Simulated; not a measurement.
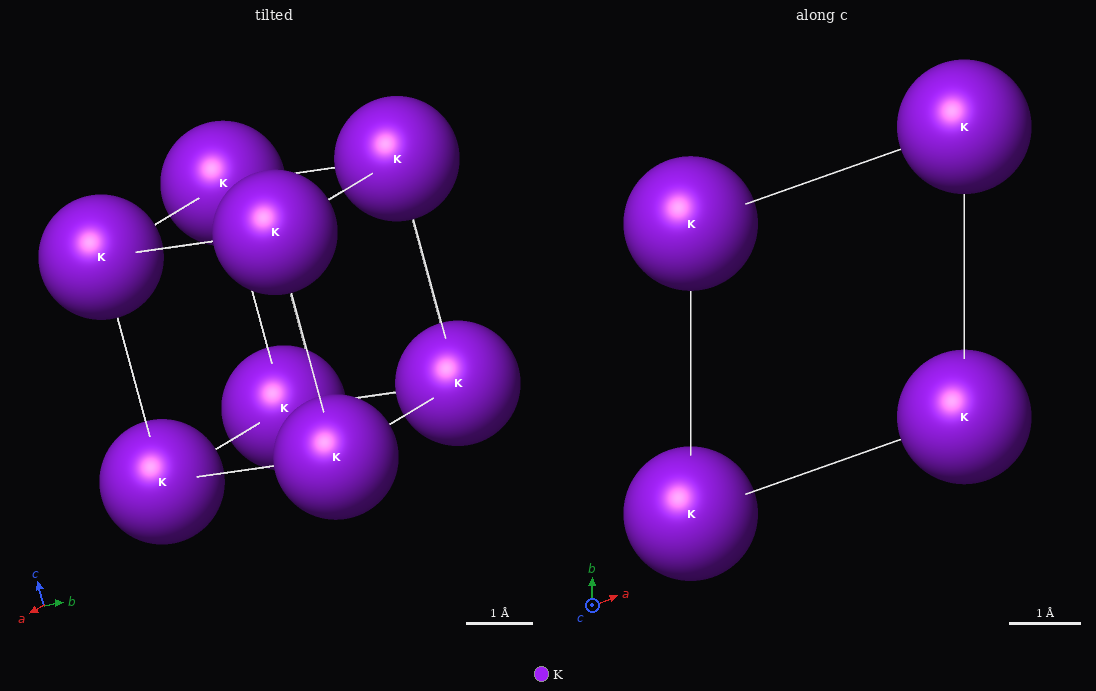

View slightly off an axis and along the c axis, drawn as a spheres-only model. Lines trace the edges of the simulation cell.

The calculation's input:
```yaml
crystal:
  lattice:
    - [0.0, 3.3757741099, 3.3757741099]
    - [3.3757741099, 0.0, 3.3757741099]
    - [3.3757741099, 3.3757741099, 0.0]
  atoms:
    - { symbol: K, position: [0.0, 0.0, 0.0] }
basis:
  ecutwfc: 500
  ecutrho_ratio: 4
kpoints:
  mp_grid: { grid: [12, 12, 12] }
hamiltonian:
  xc: r2scan
scf:
  occupations: { method: gaussian, width: 0.05 }
output:
  forces: true
  stress: true
  eigenvalues: true
```

Results below were computed with DFT r2SCAN, scalar-relativistic, plane waves, PAW; the settings were a cutoff energy of 500 eV, a 12×12×12 grid in reciprocal space, Gaussian smearing of 0.05 eV, no spin polarisation.

Question: Does it come out as a metal, or with a gap?

Answer: No gap: in this calculation bands cross the Fermi level.

Question: Would the cell expand or shrink if it could?

Answer: The computed pressure is 0.0 GPa, close to zero.

Starting structure: a structure type filled with this element by a generator (whether the element takes this form wasn't checked). The cell was then set to another volume. It was run through an electronic-structure code as a DFT input.

Time and hardware: the r2SCAN single point behind this took 1.2 s of wall time on 2 threads (processor not recorded). The program was a development build.
